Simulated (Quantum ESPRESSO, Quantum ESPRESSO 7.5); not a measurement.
# Ionisation energy and electron affinity at BP(110)

Wanted: ionisation energy, electron affinity and surface tilt of BP(110).

Program: Quantum ESPRESSO 7.5. Level of theory: plane-wave DFT, PBE, GBRV ultrasoft pseudopotentials. Results are calculated unless marked as measured.

## Step 1: Set-up

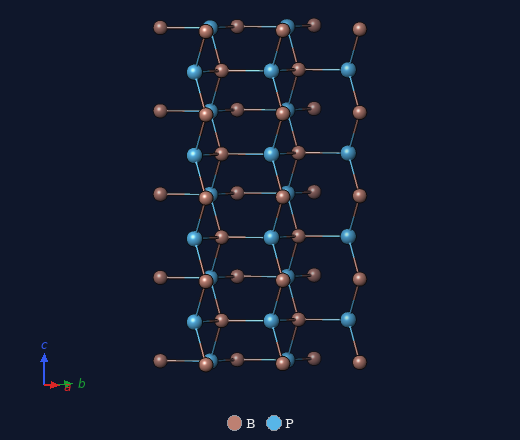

The starting structure, seen from the side, with the c axis up (boron pink, phosphorus blue). 1×2×1 cells are drawn. Some periodic images of atoms are drawn too.

The cell holds 18 atoms: 9 B and 9 P. Its edges and angles: a = 4.550 Å, b = 3.217 Å, c = 28.869 Å, α = 90.0°, β = 90.0°, γ = 90.0°. It derives from BP. Vacuum lies along c.

## Step 2: SCF with pw.x of the ideal slab

First the slab as cut from the crystal, for comparison.

Input file ideal.in:

```
&control
  prefix = 'ideal'
  outdir = './out'
  pseudo_dir = './pseudo'
  calculation = 'scf'
  tprnfor = .true.
/
&system
  ibrav = 0
  nat = 18
  ntyp = 2
  ecutwfc = 40
  ecutrho = 200
  occupations = 'smearing'
  smearing = 'fd'
  degauss = 0.002
/
&electrons
  conv_thr = 1e-07
  mixing_beta = 0.4
  electron_maxstep = 120
  mixing_mode = 'plain'
/
ATOMIC_SPECIES
  B   10.8100  b_pbe_v1.4.uspp.F.UPF
  P   30.9738  p_pbe_v1.5.uspp.F.UPF
CELL_PARAMETERS angstrom
  4.55000000000000 0.00000000000000 0.00000000000000
  0.00000000000000 3.21733585439879 0.00000000000000
  0.00000000000000 0.00000000000000 28.86934341759516
ATOMIC_POSITIONS crystal
  B   0.000000000000 0.000000000000 0.277110562727
  P   0.250000000000 0.500000000000 0.277110562727
  B   0.500000000000 0.500000000000 0.332832922045
  P   0.750000000000 0.000000000000 0.332832922045
  B   0.000000000000 0.000000000000 0.388555281363
  P   0.250000000000 0.500000000000 0.388555281363
  B   0.500000000000 0.500000000000 0.444277640682
  P   0.750000000000 0.000000000000 0.444277640682
  B   0.000000000000 0.000000000000 0.500000000000
  P   0.250000000000 0.500000000000 0.500000000000
  B   0.500000000000 0.500000000000 0.555722359318
  P   0.750000000000 0.000000000000 0.555722359318
  B   0.000000000000 0.000000000000 0.611444718637
  P   0.250000000000 0.500000000000 0.611444718637
  B   0.500000000000 0.500000000000 0.667167077955
  P   0.750000000000 0.000000000000 0.667167077955
  B   0.000000000000 0.000000000000 0.722889437273
  P   0.250000000000 0.500000000000 0.722889437273
K_POINTS automatic
  4 6 1 0 0 0
```

On the command line:

```
$ OMP_NUM_THREADS=1 mpirun -n 4 pw.x -nk 2 -in ideal.in > ideal.out
```

Output:

```text
Program PWSCF v.7.5 starts
[citation notice left out]

     Parallel version (MPI & OpenMP), running on       4 processor cores
     Number of MPI processes:                 4
     Threads/MPI process:                     1

     MPI processes distributed on     1 nodes
[...]
Current dimensions of program PWSCF are:
     Max number of different atomic species (ntypx) = 10
     Max number of k-points (npk) =  40000
     Max angular momentum in pseudopotentials (lmaxx) =  4
     Message from routine setup:
     using ibrav=0 with symmetry is DISCOURAGED, use correct ibrav instead

     K-points division:     npool     =       2
     R & G space division:  proc/nbgrp/npool/nimage =       2
     Subspace diagonalization in iterative solution of the eigenvalue problem:
     a serial algorithm will be used

     Parallelization info
     --------------------
     sticks:   dense  smooth     PW     G-vecs:    dense   smooth      PW
     Min         418     335    101                68168    48735    8139
     Max         419     336    102                68169    48750    8156
     Sum         837     671    203               136337    97485   16295

     Using Slab Decomposition

     bravais-lattice index     =            0
     lattice parameter (alat)  =       8.5983  a.u.
     unit-cell volume          =    2851.9460 (a.u.)^3
     number of atoms/cell      =           18
     number of atomic types    =            2
     number of electrons       =        72.00
     number of Kohn-Sham states=           43
     kinetic-energy cutoff     =      40.0000  Ry
     charge density cutoff     =     200.0000  Ry
     scf convergence threshold =      1.0E-07
     mixing beta               =       0.4000
     number of iterations used =            8  plain     mixing
     Exchange-correlation=  SLA  PW   PBX  PBC
                           (   1   4   3   4   0   0   0)

     celldm(1)=   8.598254  celldm(2)=   0.000000  celldm(3)=   0.000000
     celldm(4)=   0.000000  celldm(5)=   0.000000  celldm(6)=   0.000000

     crystal axes: (cart. coord. in units of alat)
               a(1) = (   1.000000   0.000000   0.000000 )
               a(2) = (   0.000000   0.707107   0.000000 )
               a(3) = (   0.000000   0.000000   6.344911 )

     reciprocal axes: (cart. coord. in units 2 pi/alat)
               b(1) = (  1.000000  0.000000  0.000000 )
               b(2) = (  0.000000  1.414214  0.000000 )
               b(3) = (  0.000000  0.000000  0.157607 )

     PseudoPot. # 1 for B  read from file:
     ./pseudo/b_pbe_v1.4.uspp.F.UPF
     Pseudo is Ultrasoft + core correction, Zval =  3.0
     Generated by new atomic code, or converted to UPF format
     Using radial grid of  781 points,  4 beta functions with:
                l(1) =   0
                l(2) =   0
                l(3) =   1
                l(4) =   1
     Q(r) pseudized with  8 coefficients,  rinner =    1.100   1.100   1.100

     PseudoPot. # 2 for P  read from file:
     ./pseudo/p_pbe_v1.5.uspp.F.UPF
     Pseudo is Ultrasoft + core correction, Zval =  5.0
     Generated by new atomic code, or converted to UPF format
     Using radial grid of  903 points,  6 beta functions with:
                l(1) =   0
                l(2) =   0
                l(3) =   1
                l(4) =   1
                l(5) =   2
                l(6) =   2
     Q(r) pseudized with  8 coefficients,  rinner =    1.300   1.300   1.300
                                                       1.300   1.300

     atomic species   valence    mass     pseudopotential
     B                 3.00    10.81000     B ( 1.00)
     P                 5.00    30.97380     P ( 1.00)

      4 Sym. Ops. (no inversion) found

   Cartesian axes

     site n.     atom                  positions (alat units)
         1        B      tau(   1) = (   0.0000000   0.0000000   1.7582418  )
         2        P      tau(   2) = (   0.2500000   0.3535534   1.7582418  )
         3        B      tau(   3) = (   0.5000000   0.3535534   2.1117951  )
         4        P      tau(   4) = (   0.7500000   0.0000000   2.1117951  )
         5        B      tau(   5) = (   0.0000000   0.0000000   2.4653485  )
         6        P      tau(   6) = (   0.2500000   0.3535534   2.4653485  )
         7        B      tau(   7) = (   0.5000000   0.3535534   2.8189019  )
         8        P      tau(   8) = (   0.7500000   0.0000000   2.8189019  )
         9        B      tau(   9) = (   0.0000000   0.0000000   3.1724553  )
        10        P      tau(  10) = (   0.2500000   0.3535534   3.1724553  )
        11        B      tau(  11) = (   0.5000000   0.3535534   3.5260087  )
        12        P      tau(  12) = (   0.7500000   0.0000000   3.5260087  )
        13        B      tau(  13) = (   0.0000000   0.0000000   3.8795621  )
        14        P      tau(  14) = (   0.2500000   0.3535534   3.8795621  )
        15        B      tau(  15) = (   0.5000000   0.3535534   4.2331155  )
        16        P      tau(  16) = (   0.7500000   0.0000000   4.2331155  )
        17        B      tau(  17) = (   0.0000000   0.0000000   4.5866689  )
        18        P      tau(  18) = (   0.2500000   0.3535534   4.5866689  )

     number of k points=    12  Fermi-Dirac smearing, width (Ry)=  0.0020
                       cart. coord. in units 2pi/alat
        k(    1) = (   0.0000000   0.0000000   0.0000000), wk =   0.0833333
        k(    2) = (   0.0000000   0.2357023   0.0000000), wk =   0.1666667
        k(    3) = (   0.0000000   0.4714045   0.0000000), wk =   0.1666667
        k(    4) = (   0.0000000  -0.7071068   0.0000000), wk =   0.0833333
        k(    5) = (   0.2500000   0.0000000   0.0000000), wk =   0.1666667
        k(    6) = (   0.2500000   0.2357023   0.0000000), wk =   0.3333333
        k(    7) = (   0.2500000   0.4714045   0.0000000), wk =   0.3333333
        k(    8) = (   0.2500000  -0.7071068   0.0000000), wk =   0.1666667
        k(    9) = (  -0.5000000   0.0000000   0.0000000), wk =   0.0833333
        k(   10) = (  -0.5000000   0.2357023   0.0000000), wk =   0.1666667
        k(   11) = (  -0.5000000   0.4714045   0.0000000), wk =   0.1666667
        k(   12) = (  -0.5000000  -0.7071068   0.0000000), wk =   0.0833333

     Dense  grid:   136337 G-vectors     FFT dimensions: (  40,  27, 250)

     Smooth grid:    97485 G-vectors     FFT dimensions: (  36,  25, 225)

     Estimated max dynamical RAM per process >     201.84 MB

     Estimated total dynamical RAM >     774.09 MB

     Initial potential from superposition of free atoms

[...]
iteration #  4     ecut=    40.00 Ry     beta= 0.40
[...]
negative rho (up, down):  2.146E-04 0.000E+00

[...]
total energy              =    -197.37476428 Ry
     estimated scf accuracy    <       0.11010516 Ry

     iteration #  5     ecut=    40.00 Ry     beta= 0.40
[...]
negative rho (up, down):  2.518E-04 0.000E+00

[...]
total energy              =    -197.37706264 Ry
     estimated scf accuracy    <       0.03042159 Ry

     iteration #  6     ecut=    40.00 Ry     beta= 0.40
[...]
negative rho (up, down):  2.680E-04 0.000E+00

[...]
total energy              =    -197.38125481 Ry
     estimated scf accuracy    <       0.00227566 Ry

     iteration #  7     ecut=    40.00 Ry     beta= 0.40
[...]
c_bands:  1 eigenvalues not converged
[...]
negative rho (up, down):  2.718E-04 0.000E+00

[...]
total energy              =    -197.38141139 Ry
     estimated scf accuracy    <       0.00140073 Ry

     iteration #  8     ecut=    40.00 Ry     beta= 0.40
[...]
negative rho (up, down):  2.773E-04 0.000E+00

[...]
total energy              =    -197.38170574 Ry
     estimated scf accuracy    <       0.00006284 Ry

     iteration #  9     ecut=    40.00 Ry     beta= 0.40
[...]
negative rho (up, down):  2.789E-04 0.000E+00

[...]
total energy              =    -197.38187579 Ry
     estimated scf accuracy    <       0.00007081 Ry

     iteration # 10     ecut=    40.00 Ry     beta= 0.40
[...]
negative rho (up, down):  2.795E-04 0.000E+00

[...]
total energy              =    -197.38188854 Ry
     estimated scf accuracy    <       0.00000178 Ry

     iteration # 11     ecut=    40.00 Ry     beta= 0.40
[...]
negative rho (up, down):  2.798E-04 0.000E+00

[...]
total energy              =    -197.38188904 Ry
     estimated scf accuracy    <       0.00000018 Ry

     iteration # 12     ecut=    40.00 Ry     beta= 0.40
[...]
negative rho (up, down):  2.799E-04 0.000E+00

[...]
total energy              =    -197.38188907 Ry
     estimated scf accuracy    <       0.00000010 Ry

     iteration # 13     ecut=    40.00 Ry     beta= 0.40
[...]
negative rho (up, down):  2.800E-04 0.000E+00

[...]
End of self-consistent calculation

          k = 0.0000 0.0000 0.0000 ( 12141 PWs)   bands (ev):

   -13.4333 -12.9459 -12.2604 -11.3903 -10.3735  -9.3900  -8.7998  -8.5157
    -8.4487  -6.6393  -6.3256  -5.8829  -5.1574  -4.2385  -4.0629  -3.9923
    -3.2314  -3.0660  -2.7063  -2.1772  -2.1611  -1.7972  -1.7561  -1.2181
    -1.0724  -0.7206  -0.5731   0.1268   0.4232   0.5492   0.7925   1.3342
     1.6796   1.7067   1.8024   2.0137   3.1727   3.4339   3.4814   3.9187
     4.2770   4.5223   5.2398

          k = 0.0000 0.2357 0.0000 ( 12182 PWs)   bands (ev):

   -13.1033 -12.6177 -11.9350 -11.0699 -10.0623  -9.1084  -8.6688  -8.3270
    -8.3007  -6.4564  -6.1980  -5.8512  -5.1913  -4.1968  -3.8201  -3.7935
    -3.5472  -3.1257  -3.0139  -2.8246  -2.7263  -2.5528  -1.9808  -1.8803
    -1.6469  -1.2430  -1.1174  -0.6764  -0.5507  -0.1128   0.0461   0.1313
     0.1588   0.5087   1.2698   1.3442   3.1873   3.4260   4.4396   4.4933
     4.5124   5.3053   5.6964

          k = 0.0000 0.4714 0.0000 ( 12216 PWs)   bands (ev):

   -12.1364 -11.6572 -10.9864 -10.1466  -9.2087  -9.0862  -8.7650  -8.2391
    -8.1828  -6.1212  -6.0792  -5.8884  -5.7456  -5.1429  -4.3434  -4.0596
    -3.9137  -3.3775  -3.0820  -3.0324  -2.9803  -2.7267  -2.4543  -2.4379
    -2.2575  -2.2335  -2.1032  -1.5916  -1.5601  -1.5492  -1.4468  -1.2747
    -0.9008   0.0818   0.9306   1.0537   2.7504   2.9003   3.5448   3.6937
     4.4642   4.8866   5.0437

          k = 0.0000-0.7071 0.0000 ( 12184 PWs)   bands (ev):

   -10.6680 -10.6150 -10.2254 -10.1366  -9.6230  -9.4976  -9.0525  -8.4598
    -8.2006  -6.4249  -6.0393  -5.6607  -5.0898  -4.9419  -4.5709  -4.5648
    -4.5523  -4.5357  -3.2988  -3.2810  -2.9614  -2.9264  -2.5809  -2.5371
    -2.3527  -2.3017  -2.2829  -2.2061  -2.0258  -1.9161  -1.4769  -1.4232
    -0.7523  -0.7158   1.2514   1.3859   2.1012   2.1721   3.4762   3.6497
     3.7962   3.9725   4.4475

          k = 0.2500 0.0000 0.0000 ( 12143 PWs)   bands (ev):

   -13.0632 -12.5834 -11.9160 -11.0917 -10.2607 -10.2121  -9.9346  -9.4107
    -9.4083  -6.3507  -6.2064  -5.4050  -5.1661  -4.7008  -4.2690  -3.0637
    -2.6808  -2.5784  -1.9753  -1.8165  -1.6425  -1.5758  -1.4313  -0.9337
    -0.5945  -0.5364  -0.3674   0.1838   0.4639   0.5406   0.5743   0.6405
     0.9362   0.9454   1.6442   1.8274   2.6837   2.7551   3.6182   4.2700
     4.8488   5.0736   5.3616

          k = 0.2500 0.2357 0.0000 ( 12163 PWs)   bands (ev):

   -12.7386 -12.2606 -11.5959 -10.7766 -10.0182  -9.9099  -9.6847  -9.1430
    -9.1213  -6.1362  -5.9972  -5.2833  -5.1283  -4.9696  -4.2030  -3.2220
    -3.2061  -3.0533  -2.6526  -2.4505  -1.9219  -1.8144  -1.7973  -1.6383
    -1.5975  -1.2339  -1.0658  -1.0286  -0.8807  -0.8587  -0.3708  -0.2683
     0.4541   0.7743   1.6095   1.7877   2.7640   2.8117   4.7700   5.2024
     5.2318   5.7633   5.8632

[...]
the Fermi energy is     2.0558 ev

!    total energy              =    -197.38188909 Ry
     estimated scf accuracy    <       0.00000002 Ry
     smearing contrib. (-TS)   =      -0.00016915 Ry
     internal energy E=F+TS    =    -197.38171993 Ry

     The total energy is F=E-TS. E is the sum of the following terms:
     one-electron contribution =   -2756.57975955 Ry
     hartree contribution      =    1400.87716965 Ry
     xc contribution           =     -80.24497133 Ry
     ewald contribution        =    1238.56584129 Ry

     convergence has been achieved in  13 iterations

     negative rho (up, down):  2.800E-04 0.000E+00

     Forces acting on atoms (cartesian axes, Ry/au):

     atom    1 type  1   force =     0.06925745    0.00000000    0.09632605
     atom    2 type  2   force =    -0.04493048   -0.00000000   -0.06252149
     atom    3 type  1   force =     0.00286234    0.00000000    0.01960752
     atom    4 type  2   force =    -0.03355827    0.00000000   -0.05048055
     atom    5 type  1   force =     0.01253061   -0.00000000    0.00289318
     atom    6 type  2   force =    -0.00135121    0.00000000   -0.00489894
     atom    7 type  1   force =    -0.00109673   -0.00000000    0.00286962
     atom    8 type  2   force =    -0.00645219   -0.00000000   -0.00330706
     atom    9 type  1   force =     0.00398091    0.00000000    0.00000000
     atom   10 type  2   force =     0.00149605    0.00000000    0.00000000
     atom   11 type  1   force =    -0.00109673    0.00000000   -0.00286962
     atom   12 type  2   force =    -0.00645219    0.00000000    0.00330706
     atom   13 type  1   force =     0.01253061    0.00000000   -0.00289318
     atom   14 type  2   force =    -0.00135121    0.00000000    0.00489894
     atom   15 type  1   force =     0.00286234   -0.00000000   -0.01960752
     atom   16 type  2   force =    -0.03355827    0.00000000    0.05048055
     atom   17 type  1   force =     0.06925745    0.00000000   -0.09632605
     atom   18 type  2   force =    -0.04493048    0.00000000    0.06252149

     Total force =     0.220601     Total SCF correction =     0.000402

[...]
=------------------------------------------------------------------------------=
   JOB DONE.
=------------------------------------------------------------------------------=
```

Run time: 51 s. Hardware: 4 MPI ranks of Arm Neoverse V2, shared host; peak memory 0.67 GiB.

This step gave:

* free energy: -2685.5174 eV
* energy at zero smearing: -2685.5163 eV
* Fermi energy: 2.056 eV

## Step 3: Electrostatic potential of the ideal slab

The vacuum level is read from the electrostatic potential (plot_num = 11), averaged over planes.

Input file ideal.pot.in:

```
&inputpp
  prefix = 'ideal'
  outdir = './out'
  filplot = 'ideal.pot.dat'
  plot_num = 11
/
```

On the command line:

```
$ OMP_NUM_THREADS=1 mpirun -n 4 pp.x -in ideal.pot.in > ideal.pot.out
```

Output:

```text
[banner, memory and clock lines left out]
Program POST-PROC v.7.5 starts

          URL

     ./out/ideal.save/

     IMPORTANT: XC functional enforced from input :
     Exchange-correlation= PBE
                           (   1   4   3   4   0   0   0)
     Any further DFT definition will be discarded
     Please, verify this is what you really want

     negative rho (up, down):  2.800E-04 0.000E+00

     Calling punch_plot, plot_num =  11
     Writing data to file  ideal.pot.dat
     Message from routine chdens:
     namelist plot not found or invalid, exiting
```

Wall time 0.87 s (4 MPI ranks); peak memory 0.15 GiB.

Numbers from this step:

| Quantity | Value |
| --- | --- |
| slope of the potential above | 8.84e-5 eV/Å |
| upper vacuum line continued to the top atoms, over the Fermi level | 5.193 eV |
| slope of the potential below | -5.39e-5 eV/Å |
| lower vacuum line continued to the bottom atoms, over the Fermi level | 5.193 eV |
| vacuum level at the upper face over a Fermi level inside the gap | 5.194 eV |
| vacuum level at the lower face over a Fermi level inside the gap | 5.194 eV |

## Step 4: Planar and running averages

A running mean over two layers gives the mean potential in the slab's middle.

Input file ideal.avg.in:

```
1
ideal.pot.dat
1.0
359
3
6.0798836158
```

On the command line:

```
$ OMP_NUM_THREADS=1 average.x < ideal.avg.in > ideal.avg.out
```

Output:

```text
[banner, memory and clock lines left out]
Program AVERAGE v.7.5 starts

          URL

     Reading header from file  ideal.pot.dat
     Reading data from file  ideal.pot.dat
     Output written to file avg.dat

[...]
```

The job ended after 0.52 s (1 MPI rank; peak memory 0.1 GiB).

This step gave:

| Quantity | Value |
| --- | --- |
| average.x's running mean in the middle layers, on the run's own zero | -5.703 eV |
| mean potential by an exact Fourier window in the middle layers, on the run's own zero | -5.704 eV |

Electrostatic potential energy of an electron; zero at the Fermi level; window 3.2173 Å. The potential energy, running mean by z:

```
z (Å)  potential energy, running mean (eV)
    0                                 5.19
    2                                 5.19
    4                                 5.19
    6                                 3.76
    8                                -4.27
   10                                -7.53
   12                                -7.72
   14                                -7.76
   16                                -7.75
   18                                -7.64
   20                                -7.10
   22                               -0.276
   24                                 5.13
   26                                 5.19
   28                                 5.19
```

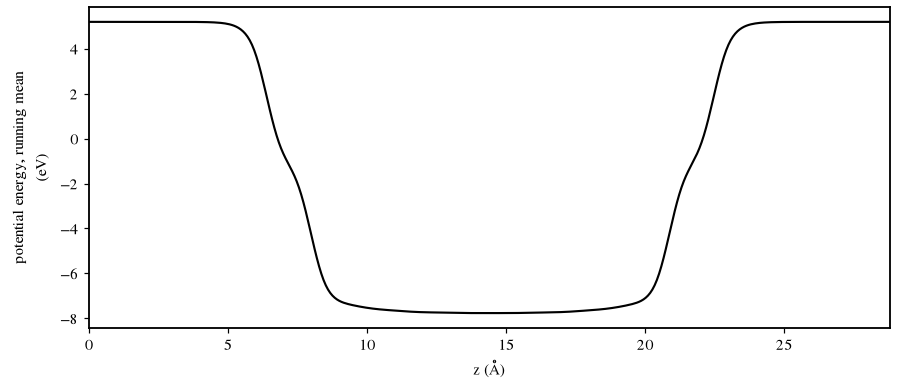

Potential energy, running mean against z.

(Part 1 of 6 ends here.)

[Logs are printed without paths, hosts, clocks, repeated set-up lines and the standing remarks that a program may print on its own settings, such as how far it seeks lower states.]

[Hosts, paths, dates, database ids (printed as entryN), source tags and the programs' standing remarks are cut or masked in the printed files.]

[Maps of the electrostatic potential energy from the unnamed code leave out the sawtooth potential of an applied field or a dipole correction, so their vacuum need not be flat; planar profiles and work functions include it.]
